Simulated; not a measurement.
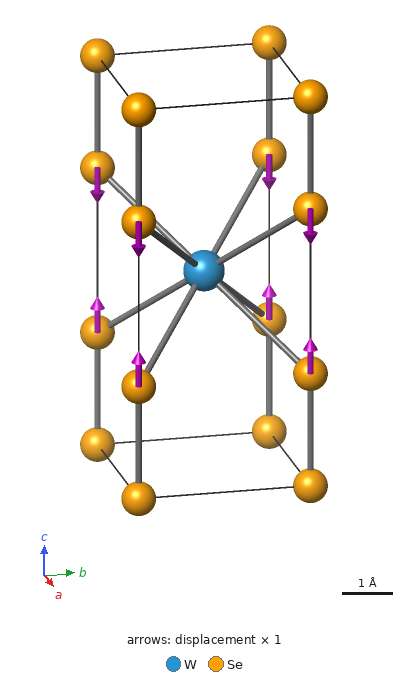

This is a relaxation of crystalline WSe3 (a generated structure, set up in P4/mmm) (coarse preliminary run). The starting structure is drawn; purple arrows show the displacements (the part carried along by the change of the cell is left out), at their true length.

Style: ball-and-stick. Shown: the cell of the calculation, from a free direction.

Computed with DFT PBE, scalar-relativistic, plane waves, PAW. Settings: plane-wave cutoff 420 eV; k-point mesh 6 × 6 × 2; occupations gaussian; smearing width 0.1 eV; no spin polarisation; cell and atoms relaxed; force threshold 0.04 eV/Å; at most 70 steps.

### Atoms of which element are displaced furthest, and by how much?

Selenium: up to 0.77 Å, against 0.00 Å for tungsten.

### What did the optimiser do to the structure, and how much energy did it gain?

The largest moves relative to the cell, 0.77 Å, are those of Se atoms. W stays in place. Cell: a = b 3.577 → 3.014 Å (−15.7 %), c 8.297 → 11.129 Å (+34.1 %). Volume −4.8 %. Near-neighbour distances that change, for instance: Se–Se 2.393 → 3.976 Å, W–W 3.577 → 3.014 Å, Se–Se 3.577 → 3.014 Å, Se–W 3.079 → 2.659 Å. Near contacts open: Se–Se (2.39 → 3.98 Å). Bond angles that change, for instance: W–Se–W 110.5° → 106.6°. The space group stays P4/mmm (No. 123). After 13 accepted moves (17 points after the start) the energy has fallen by 816 meV per atom. The largest force component goes from 3.2 to 0.0093 eV/Å. Pressure: −11.98 GPa at the start and 0.09 GPa at the end. The line search rejected the trial steps at points 9, 15 of the run, counted from 0. The SCF was repeated twice at an unchanged geometry on a basis and grid sized afresh for the cell, which shifted the energy by 3.8 meV per atom at most. Cost: 72 s on 1 thread of Arm Neoverse V2, with other jobs on the host, peak memory 0.39 GiB.

Limits of the set-up: the k-point mesh may be coarse for a cell with partly filled bands.
